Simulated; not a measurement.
**Dielectric response of ZnO (10-10) films**

How well do thin wurtzite ZnO (10-10) films screen a perpendicular field?

Main program and level: unnamed code; plane-wave DFT, PBE, built-in PAW, in the first sound run; inputs show where later runs differ.

## (1) The starting structure

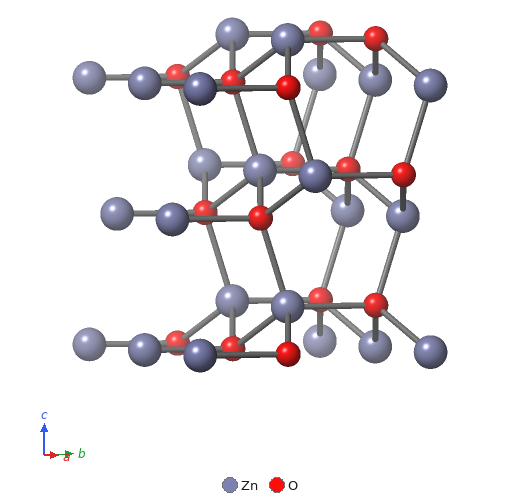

Start, viewed from the side, with the c axis up; zinc blue, oxygen red. 2×1×1 cells are drawn. Some periodic images of atoms are drawn too.

The cell holds 12 atoms: 6 Zn and 6 O. Its edges and angles: a = 3.250 Å, b = 5.210 Å, c = 24.567 Å, α = 90.0°, β = 90.0°, γ = 90.0°. It derives from ZnO (wurtzite ZnO). Vacuum lies along c.

## (2) Relaxation, 12 atoms, units 3

The structure is relaxed first, because levels and dipoles at a surface follow the positions of the outer atoms.

The input, input.yaml:

```yaml
crystal:
  lattice:
    - [3.25, 0.0, 0.0]
    - [0.0, 5.21, 0.0]
    - [0.0, 0.0, 24.567359312]
  atoms:
    - { symbol: Zn, position: [0.0, 0.0, 0.3663397391] }
    - { symbol: O, position: [0.0, 0.382, 0.3663397391] }
    - { symbol: Zn, position: [0.5, 0.5, 0.404528385] }
    - { symbol: O, position: [0.5, 0.882, 0.404528385] }
    - { symbol: Zn, position: [0.5, 0.0, 0.480905677] }
    - { symbol: O, position: [0.5, 0.382, 0.480905677] }
    - { symbol: Zn, position: [0.0, 0.5, 0.519094323] }
    - { symbol: O, position: [0.0, 0.882, 0.519094323] }
    - { symbol: Zn, position: [0.0, 0.0, 0.595471615] }
    - { symbol: O, position: [0.0, 0.382, 0.595471615] }
    - { symbol: Zn, position: [0.5, 0.5, 0.6336602609] }
    - { symbol: O, position: [0.5, 0.882, 0.6336602609] }
kpoints:
  mp_grid: { grid: [8, 6, 1] }
hamiltonian:
  xc: pbe
scf:
  occupations: { method: fixed }
  convergence: { dr2_threshold: 1.0e-09 }
efield:
  axis: 3
  dipole_correction: true
  ramp_position: 0.97
  ramp_width: 0.06
relax:
  f_tol: 0.003
  max_steps: 100
output:
  write_potential: true
  write_density: true
  volumetric_format: npy
```

Started as:

```
$ dft run input.yaml --threads 8 --pin off --max-ram 12288MiB --backend cpu --events-out ev --progress --plain --runs-dir out
```

Numbers of over 12 decimals in the logs are rounded to 6 here.

Output:

```text
Engine: dft, aarch64-unknown-linux-gnu
Pseudopotentials: kind: paw
Pseudopotential: Zn, paw, valence charge 12, recommended cutoff 420 eV (normal), Zn.paw
Pseudopotential: O, paw, valence charge 6, recommended cutoff 420 eV (normal), O.paw
Functional definition: PBE
  parameter kappa = 0.804
  parameter beta = 0.066725
  exchange = pbe_x(kappa = kappa, mu = beta*pi^2/3)
  correlation = pbe_c(beta = beta)
Crystal: 12 atoms, lattice volume = 415.987 Å³
Basis set: ecut = 420 eV, 8177 PW (Γ), exchange–correlation on 48×72×360 points (8 copies of the dense FFT grid, shifted against one another)
Bands: 66, of which v1, the nominal top of the filled ones, is band 54 counted from 1 (53 counted from 0)
Symmetry: 2 space group operations
k-points: 20 of 48 (time reversal used)
Non-local potential: Zn, projectors of the file, l = 0: 2, l = 1: 2, l = 2: 3, l = 3: 1
Non-local potential: O, projectors of the file, l = 0: 2, l = 1: 2, l = 2: 1
PAW form: soft (Blöchl's): semilocal exchange-correlation on the pseudo side does not see the compensation charge
PAW one-centre angular grid: Zn, 590 points (default); XC on 64 Gauss nodes
PAW one-centre angular grid: O, 110 points (default); XC on 64 Gauss nodes
Initial density: superposition of atomic densities (neutral atoms: chi_scale 0, normalization atom), corrected by the library's trained network
Initial wavefunctions: pseudopotential atomic-orbital guess
Functional: x = pbe(κ = 0.804, μ = 0.219515), c = pbe(β = 0.066725)
SCF iter   1: F=—  HF=-23318.546337 eV  |F-HF|=—  |Δ(HF+E_count)|=         —  Δρ=1.34e-3  dr2=6.73e-3  ethr=1.77e-3  p=0.000 e·Å  D=5.00e-14 V/Å  ΔV_dip=-0.00 eV  dr2_dipole=3.70e-8  V_vac-E_F(+/−)=4.94/4.94 eV  ⟨swp⟩=5.4  Hψ=4993  notcnv=0  defer=197
efield: sawtooth ramp at fractional position 0.9700 (set: `efield.ramp_position`, or a place that a band, a saddle search or an elastic batch's reference lends), width 0.0600; the density the first Hamiltonian is built on has a dipole p = 0.000 e·Å; the dipole correction subtracts the counter field D = 5.00e-14 V/Å, which shifts the + side's vacuum level by -0.00 eV against the − side's; the planar-averaged density in the ramp window peaks in size at 4.1e-6 e/Å³
preconditioner: auto → Resta (q_TF=auto, 2.179 Å⁻¹)  ε∞=3.8  [insulator: Δε(μ)=0.495 eV  Ē_g=11.357 eV  n_scr=60 (ndim 8)  ℏωp=18.9 eV  f_vac=0.620  ε∞_Penn≈3.8  vacuum switching on, ρ_ref=9.4e-3 e/Å³]
SCF iter   2: F=—  HF=-23318.548701 eV  |F-HF|=—  |Δ(HF+E_count)|=   2.36e-3  Δρ=5.83e-4  dr2=9.58e-4  ethr=6.24e-6  p=0.000 e·Å  D=2.59e-5 V/Å  ΔV_dip=-0.00 eV  dr2_dipole=2.36e-8  V_vac-E_F(+/−)=5.00/5.00 eV  ⟨swp⟩=3.0  Hψ=2821  notcnv=0  defer=200  κ⁻¹=1.0e0(r=1)
density mixer auto → broyden: gapped, with many states about μ (density of states about μ 0.27 of a free-electron gas's, 60 screened modes)
SCF iter   3: F=—  HF=-23318.549062 eV  |F-HF|=—  |Δ(HF+E_count)|=   3.61e-4  Δρ=3.30e-4  dr2=3.54e-4  ethr=8.87e-7  p=0.000 e·Å  D=4.31e-6 V/Å  ΔV_dip=-0.00 eV  dr2_dipole=8.07e-11  V_vac-E_F(+/−)=5.03/5.03 eV  ⟨swp⟩=2.0  Hψ=2341  notcnv=0  defer=200  κ⁻¹=1.3e-1(r=2)
SCF iter   4: F=—  HF=-23318.549249 eV  |F-HF|=—  |Δ(HF+E_count)|=   1.88e-4  Δρ=9.18e-5  dr2=3.52e-5  ethr=3.28e-7  p=-0.000 e·Å  D=-1.80e-6 V/Å  ΔV_dip=0.00 eV  dr2_dipole=9.83e-11  V_vac-E_F(+/−)=5.05/5.05 eV  ⟨swp⟩=2.0  Hψ=2221  notcnv=0  defer=200  κ⁻¹=9.5e-3(r=3)
SCF iter   5: F=—  HF=-23318.549299 eV  |F-HF|=—  |Δ(HF+E_count)|=   4.93e-5  Δρ=3.71e-5  dr2=4.89e-6  ethr=3.26e-8  p=-0.000 e·Å  D=-4.06e-7 V/Å  ΔV_dip=0.00 eV  dr2_dipole=4.52e-11  V_vac-E_F(+/−)=5.06/5.06 eV  ⟨swp⟩=2.0  Hψ=2307  notcnv=0  defer=200  κ⁻¹=9.4e-4(r=4)
SCF iter   6: F=—  HF=-23318.549349 eV  |F-HF|=—  |Δ(HF+E_count)|=   4.99e-5  Δρ=1.96e-5  dr2=1.50e-6  ethr=4.53e-9  p=0.000 e·Å  D=4.44e-7 V/Å  ΔV_dip=-0.00 eV  dr2_dipole=2.63e-11  V_vac-E_F(+/−)=5.06/5.06 eV  ⟨swp⟩=2.0  Hψ=2256  notcnv=0  defer=193  κ⁻¹=4.7e-4(r=5)
SCF iter   7: F=—  HF=-23318.549350 eV  |F-HF|=—  |Δ(HF+E_count)|=   1.52e-6  Δρ=8.62e-6  dr2=2.54e-7  ethr=1.39e-9  p=0.000 e·Å  D=1.41e-7 V/Å  ΔV_dip=-0.00 eV  dr2_dipole=2.17e-13  V_vac-E_F(+/−)=5.06/5.06 eV  ⟨swp⟩=2.0  Hψ=2176  notcnv=0  defer=193  κ⁻¹=2.2e-5(r=6)
SCF iter   8: F=—  HF=-23318.549350 eV  |F-HF|=—  |Δ(HF+E_count)|=   2.84e-7  Δρ=3.58e-6  dr2=4.80e-8  ethr=2.35e-10  p=0.000 e·Å  D=3.98e-8 V/Å  ΔV_dip=-0.00 eV  dr2_dipole=4.05e-13  V_vac-E_F(+/−)=5.06/5.06 eV  ⟨swp⟩=2.0  Hψ=2195  notcnv=0  defer=193  κ⁻¹=2.0e-5(r=7)
SCF iter   9: F=—  HF=-23318.549350 eV  |F-HF|=—  |Δ(HF+E_count)|=   3.05e-8  Δρ=1.28e-6  dr2=4.32e-9  ethr=4.44e-11  p=-0.000 e·Å  D=-7.19e-8 V/Å  ΔV_dip=0.00 eV  dr2_dipole=2.00e-13  V_vac-E_F(+/−)=5.06/5.06 eV  ⟨swp⟩=2.0  Hψ=2125  notcnv=0  defer=194  κ⁻¹=4.8e-7(r=8)
SCF iter  10: F=—  HF=-23318.549350 eV  |F-HF|=—  |Δ(HF+E_count)|=   2.42e-8  Δρ=6.59e-7  dr2=1.09e-9  ethr=1.00e-12  p=0.000 e·Å  D=4.22e-8 V/Å  ΔV_dip=-0.00 eV  dr2_dipole=9.19e-14  V_vac-E_F(+/−)=5.06/5.06 eV  ⟨swp⟩=8.2  Hψ=8911  notcnv=0  κ⁻¹=3.2e-7(r=8)
SCF iter  11: F=-23318.549350 eV  HF=-23318.549350 eV  |F-HF|=5.13e-10  |Δ(HF+E_count)|=  1.24e-10  Δρ=2.36e-7  dr2=1.83e-10  ethr=1.00e-12  p=0.000 e·Å  D=9.48e-9 V/Å  ΔV_dip=-0.00 eV  dr2_dipole=4.91e-16  V_vac-E_F(+/−)=5.06/5.06 eV  ⟨swp⟩=7.3  Hψ=7735  notcnv=0
SCF 1 converged in 11 iterations: F = -23318.549350 eV  dr2 = 1.83e-10
  greatest PAW one-centre occupation: 0.988 electrons in one spin orbital (limit 2), on the Zn atom at site 10 (counted from 0), in its partial waves of l = 2
relax step   1: F+E_penalty+E_count = -23318.54935040 eV  Δ(F+E_penalty+E_count) = +0.000e0 eV  max|allowed force component| = 1.345e0 eV/Å  Δτ_max = 0.0000 Å  (11 SCF iters, accepted)
Initial density: handed on by an earlier stage of this run
Initial wavefunctions: those handed on with the density
iter 1 solved again at ethr=8.65e-5 eV; its pass at ethr=3.10e-3 eV (dr2=9.34e-2 eV) is discarded
SCF iter   1: F=—  HF=-23318.952403 eV  |F-HF|=—  |Δ(HF+E_count)|=         —  Δρ=5.34e-3  dr2=9.13e-2  ethr=8.65e-5  p=0.000 e·Å  D=9.48e-9 V/Å  ΔV_dip=-0.00 eV  dr2_dipole=1.01e-12  V_vac-E_F(+/−)=5.06/5.06 eV  ⟨swp⟩=1.6  Hψ=4906  notcnv=0  defer=200
[...]
relax step   5: F+E_penalty+E_count = -23319.18526610 eV  Δ(F+E_penalty+E_count) = -4.799e-3 eV  max|allowed force component| = 2.778e-2 eV/Å  Δτ_max = 0.0369 Å  (10 SCF iters, accepted)
[...]
relax step   6: F+E_penalty+E_count = -23319.18577832 eV  Δ(F+E_penalty+E_count) = -5.122e-4 eV  max|allowed force component| = 7.807e-3 eV/Å  Δτ_max = 0.0112 Å  (9 SCF iters, accepted)
[...]
relax step   7: F+E_penalty+E_count = -23319.18579547 eV  Δ(F+E_penalty+E_count) = -1.715e-5 eV  max|allowed force component| = 3.710e-3 eV/Å  Δτ_max = 0.0019 Å  (7 SCF iters, accepted)
SCF iter   1: F=—  HF=-23319.185759 eV  |F-HF|=—  |Δ(HF+E_count)|=         —  Δρ=5.41e-5  dr2=1.32e-5  ethr=1.46e-7  p=-0.000 e·Å  D=-1.41e-8 V/Å  ΔV_dip=0.00 eV  dr2_dipole=2.32e-15  V_vac-E_F(+/−)=5.80/5.80 eV  ⟨swp⟩=2.0  Hψ=2760  notcnv=0  defer=198
efield: sawtooth ramp at fractional position 0.9700 (set: `efield.ramp_position`, or a place that a band, a saddle search or an elastic batch's reference lends), width 0.0600; the density the first Hamiltonian is built on has a dipole p = -0.000 e·Å; the dipole correction subtracts the counter field D = -1.41e-8 V/Å, which shifts the + side's vacuum level by +0.00 eV against the − side's; the planar-averaged density in the ramp window peaks in size at 8.7e-7 e/Å³
preconditioner: auto → Resta (q_TF=auto, 2.179 Å⁻¹)  ε∞=3.6  [insulator: Δε(μ)=1.012 eV  Ē_g=11.682 eV  n_scr=60 (ndim 8)  ℏωp=18.9 eV  f_vac=0.630  ε∞_Penn≈3.6  vacuum switching on, ρ_ref=9.9e-3 e/Å³]
SCF iter   2: F=—  HF=-23319.185756 eV  |F-HF|=—  |Δ(HF+E_count)|=   3.42e-6  Δρ=2.78e-5  dr2=3.16e-6  ethr=1.22e-8  p=-0.000 e·Å  D=-7.79e-9 V/Å  ΔV_dip=0.00 eV  dr2_dipole=2.74e-15  V_vac-E_F(+/−)=5.80/5.80 eV  ⟨swp⟩=2.5  Hψ=2322  notcnv=0  defer=116  κ⁻¹=1.0e0(r=1)
density mixer auto → broyden: gapped, where msr1 would fit the directions that read negative (density of states about μ 0.10 of a free-electron gas's, 60 screened modes)
SCF iter   3: F=—  HF=-23319.185800 eV  |F-HF|=—  |Δ(HF+E_count)|=   4.38e-5  Δρ=9.39e-6  dr2=3.22e-7  ethr=2.92e-9  p=0.000 e·Å  D=2.42e-9 V/Å  ΔV_dip=-0.00 eV  dr2_dipole=2.96e-15  V_vac-E_F(+/−)=5.80/5.80 eV  ⟨swp⟩=2.0  Hψ=2204  notcnv=0  defer=116  κ⁻¹=2.0e-1(r=2)
SCF iter   4: F=—  HF=-23319.185800 eV  |F-HF|=—  |Δ(HF+E_count)|=   5.38e-8  Δρ=3.51e-6  dr2=3.77e-8  ethr=2.98e-10  p=-0.000 e·Å  D=-2.23e-9 V/Å  ΔV_dip=0.00 eV  dr2_dipole=3.31e-17  V_vac-E_F(+/−)=5.80/5.80 eV  ⟨swp⟩=2.2  Hψ=2170  notcnv=0  defer=116  κ⁻¹=8.5e-3(r=3)
SCF iter   5: F=—  HF=-23319.185800 eV  |F-HF|=—  |Δ(HF+E_count)|=   4.06e-9  Δρ=1.10e-6  dr2=4.11e-9  ethr=3.49e-11  p=-0.000 e·Å  D=-3.25e-9 V/Å  ΔV_dip=0.00 eV  dr2_dipole=2.61e-15  V_vac-E_F(+/−)=5.80/5.80 eV  ⟨swp⟩=2.1  Hψ=2232  notcnv=0  defer=116  κ⁻¹=2.3e-3(r=4)
SCF iter   6: F=-23319.185800 eV  HF=-23319.185800 eV  |F-HF|=6.48e-10  |Δ(HF+E_count)|=   1.03e-9  Δρ=5.15e-7  dr2=6.67e-10  ethr=1.00e-12  p=-0.000 e·Å  D=-9.35e-9 V/Å  ΔV_dip=0.00 eV  dr2_dipole=2.90e-15  V_vac-E_F(+/−)=5.80/5.80 eV  ⟨swp⟩=7.9  Hψ=8063  notcnv=0
SCF 8 converged in 6 iterations: F = -23319.185800 eV  dr2 = 6.67e-10
relax step   8: F+E_penalty+E_count = -23319.18579981 eV  Δ(F+E_penalty+E_count) = -4.341e-6 eV  max|allowed force component| = 3.598e-4 eV/Å  Δτ_max = 0.0008 Å  (6 SCF iters, accepted)
NSCF: frozen V_eff on 20 k-points
the band table was solved once a step of the walk had ended and its energy, with any forces and stress, was formed, with the checks that follow a solve (7287 applications of the Hamiltonian). They found nothing against the state; the energy, forces and stress were not computed again (output.eigenvalues in the input reference)
WARN: The output density's exchange-correlation potential varies sharply where the density is thin. Do not read a vacuum level from v_tot or v_xc, or from such a field of the output density. On a cell that repeats whose density bears no net charge and no dipole along the vacuum's axis use v_es (v_loc + v_h of the components); under efield.dipole_correction with no amplitude use v_es + v_field, which holds any externa [...]
SCF converged after 6 iterations
Stability not checked: this state was not tested for a lower state beside it, because the mixer in use, unlike msr1, does not test its closes by its own steps (another_mixer; see scf.mixing.algorithm and scf.lower_state_search)
Free energy (F): -23319.185800 eV
Harris-Foulkes:  -23319.185800 eV  (|F-HF|=6.48e-10)
Internal energy: -23319.185800 eV  (E = F + TS)
E sigma→0 (E₀):  -23319.185800 eV
Fermi energy:    -1.258893 eV
Dipole field:    D = 0.000000 V/Å  (p = 0.000000 e·Å, saw-weighted, corrected)
Work function:   Φ+ = 5.7963 eV   Φ− = 5.7963 eV
Levels:          The Fermi level and band energies are counted from a zero that moves with the ramp; work functions are not
--- Per-component energies (eV) ---
  E_band       = -739.778659
  E_kinetic    = 1831.387669
  E_local      = -126426.248617  (includes V_loc(G=0)·N_el)
  E_nonlocal   = 4001.280367
  E_hartree    = 61675.884520
  E_xc         = -1258.984272
  E_vxc        = -868.042193  (∫ρ·V_xc dr)
  E_paw        = -11936.391894  (= ΣΔE_a)
  E_vpaw       = -2629.934831  (= ΣTr[D̂ρ^β])
  E_aug_tail   = 0.012480  (compensation charges beyond the density's cutoff)
  E_efield     = 0.000000  (sawtooth field / dipole correction)
  E_vefield    = 0.000000  (∫n·V_field dr)
  E_ewald      = 48793.873946
  E_smearing   = -0.000000  (= −TS)
  E_closure    = 0.000000  (closes the sum)
  Σ components = -23319.185800   (vs F -23319.185800, Δ=0.00e0)
--- Forces (eV/Å), atoms counted from 1 ---
  atom   1  Zn    -0.00000000     0.00005281    -0.00009585
  atom   2  O     -0.00000000    -0.00022970    -0.00005723
  atom   3  Zn    -0.00000000     0.00019572     0.00011296
  atom   4  O      0.00000000     0.00003174     0.00004846
  atom   5  Zn    -0.00000000     0.00030920    -0.00001973
  atom   6  O      0.00000000    -0.00035984     0.00004597
  atom   7  Zn    -0.00000000     0.00030923     0.00001983
  atom   8  O      0.00000000    -0.00035984    -0.00004611
  atom   9  Zn    -0.00000000     0.00019572    -0.00011288
  atom  10  O      0.00000000     0.00003175    -0.00004855
  atom  11  Zn    -0.00000000     0.00005278     0.00009587
  atom  12  O     -0.00000000    -0.00022965     0.00005720
  max |Σ_I F_I| component: 7.87e-8 eV/Å
--- Band table (eV; the first three rows and the last of 20) ---
  k-point 0: bands = [... 50 lower, -1.7677, -1.6050, -1.3746, -1.2589, -0.2471, 0.8817, 2.3457, 3.7413, ... 8 higher]
  k-point 1: bands = [... 50 lower, -1.8001, -1.6589, -1.4480, -1.3279, 0.2041, 1.1242, 2.4341, 3.6482, ... 8 higher]
  k-point 2: bands = [... 50 lower, -1.7900, -1.6861, -1.6147, -1.5032, 1.0830, 1.7262, 2.7077, 3.1737, ... 8 higher]
  k-point 19: bands = [... 50 lower, -2.7733, -2.7733, -2.3283, -2.3283, 3.8449, 3.8449, 4.4345, 4.4345, ... 8 higher]
--- Relaxed structure (8 steps of the walk, 8 accepted, 0 SCFs on fresh bases) ---
  F+E_penalty+E_count = -23319.18579981 eV   max|allowed force component| = 3.598e-4 eV/Å
  atoms:
    - { symbol: Zn, position: [9.829701839922696e-18, 0.030894, 0.378052] }
    - { symbol: O, position: [-3.6672603262300046e-18, 0.379920, 0.361970] }
    - { symbol: Zn, position: [0.5, 0.494553, 0.396435] }
    - { symbol: O, position: [0.5, 0.873851, 0.404584] }
    - { symbol: Zn, position: [0.5, -0.00688089, 0.484760] }
    - { symbol: O, position: [0.5, 0.373663, 0.478000] }
    - { symbol: Zn, position: [-3.2344103582815234e-18, 0.493119, 0.515240] }
    - { symbol: O, position: [2.438791816041564e-18, 0.873663, 0.522000] }
    - { symbol: Zn, position: [6.7926069562142e-18, -0.00544715, 0.603565] }
    - { symbol: O, position: [0, 0.373851, 0.595416] }
    - { symbol: Zn, position: [0.5, 0.530894, 0.621948] }
    - { symbol: O, position: [0.5, 0.879920, 0.638030] }
```

Run time: 49 s. Hardware: 8 threads of Arm Neoverse V2, shared host; peak memory 1.5 GiB; 6.3 min of CPU time.

The steps of the relaxation:

| step | energy less that of the first step (eV) | largest force component (eV/Å) |
| --- | --- | --- |
| 1 | 0.0000 | 1.3452 |
| 2 | -0.3723 | 0.8642 |
| 3 | -0.5917 | 0.4900 |
| 4 | -0.6311 | 0.0904 |
| 5 | -0.6359 | 0.0278 |
| 6 | -0.6364 | 0.0078 |
| 7 | -0.6364 | 0.0037 |
| 8 | -0.6364 | 0.0004 |

The run keeps the 2 symmetry operations that it works with, so distortions that break them were not tested.

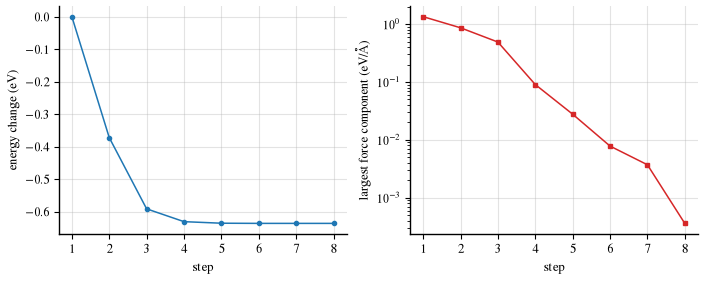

Energy and largest force along the relaxation.

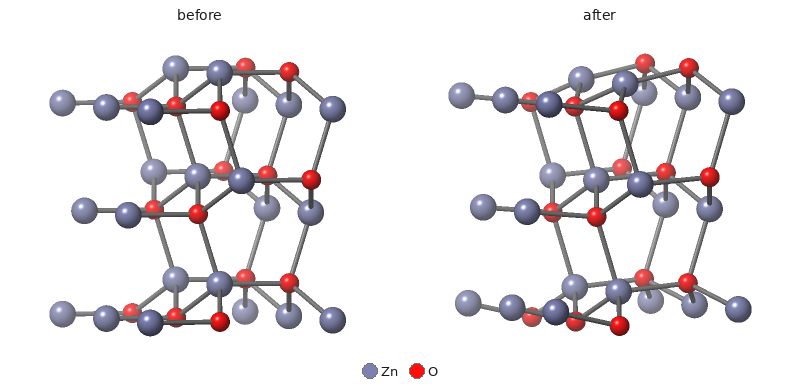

Before and after, at one scale.

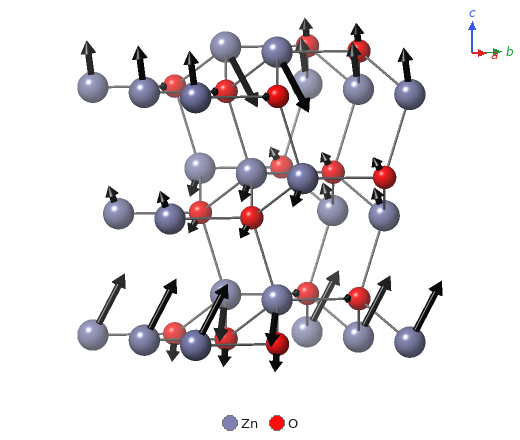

Displacements in the relaxation, exaggerated; the longest in the cell stands for 0.33 Å. 2×1×1 cells are drawn. Some periodic images of atoms are drawn too.

The atoms that moved most (Å):

| atom | dx | dy | dz | length |
| --- | --- | --- | --- | --- |
| Zn1 | 0.000 | 0.161 | 0.288 | 0.330 |
| Zn11 | 0.000 | 0.161 | -0.288 | 0.330 |
| Zn3 | 0.000 | -0.028 | -0.199 | 0.201 |
| Zn9 | 0.000 | -0.028 | 0.199 | 0.201 |
| O2 | 0.000 | -0.011 | -0.107 | 0.108 |
| O12 | 0.000 | -0.011 | 0.107 | 0.108 |
| Zn5 | 0.000 | -0.036 | 0.095 | 0.101 |
| Zn7 | 0.000 | -0.036 | -0.095 | 0.101 |

Numbers from this step:

```yaml
gap_on_the_k_mesh: 1.012 eV
dipole_along_the_normal: 9.40e-8 e·Å
ionisation_energy_upper_face: 5.796 eV
electron_affinity_upper_face: 4.784 eV
```

Running mean over 2.815 Å of the planar mean; the ramp of the sawtooth is left out. Table of electron's electrostatic potential energy less the highest filled level by z:

| z (Å) | electron's electrostatic potential energy less the highest filled level (eV) |
| --- | --- |
| 4 | 5.80 |
| 6 | 5.78 |
| 8 | 1.60 |
| 10 | -3.82 |
| 12 | -3.61 |
| 14 | -3.95 |
| 16 | -1.41 |
| 18 | 5.70 |
| 20 | 5.80 |

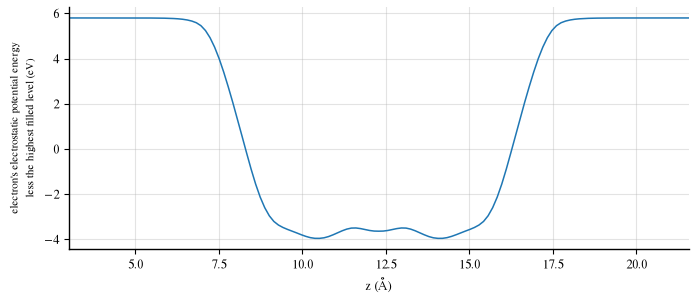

Electron's electrostatic potential energy less the highest filled level, plotted against z.

The relaxation took 8 steps and lowered the energy by 0.64 eV; the largest force on the free atoms ends at 3.6e-4 eV/Å.

The gap is 1.01 eV, with the valence edge 5.80 eV and the conduction edge 4.78 eV under the upper vacuum level.

(Part 1 of 5 ends here.)

[Logs are printed without paths, hosts, clocks, repeated set-up lines and the standing remarks that a program may print on its own settings, such as how far it seeks lower states.]

[Hosts, paths, dates, database ids (printed as entryN), source tags and the programs' standing remarks are cut or masked in the printed files.]

[Maps of the electrostatic potential energy from the program leave out the sawtooth potential of an applied field or a dipole correction, so their vacuum need not be flat; planar profiles and work functions include it.]
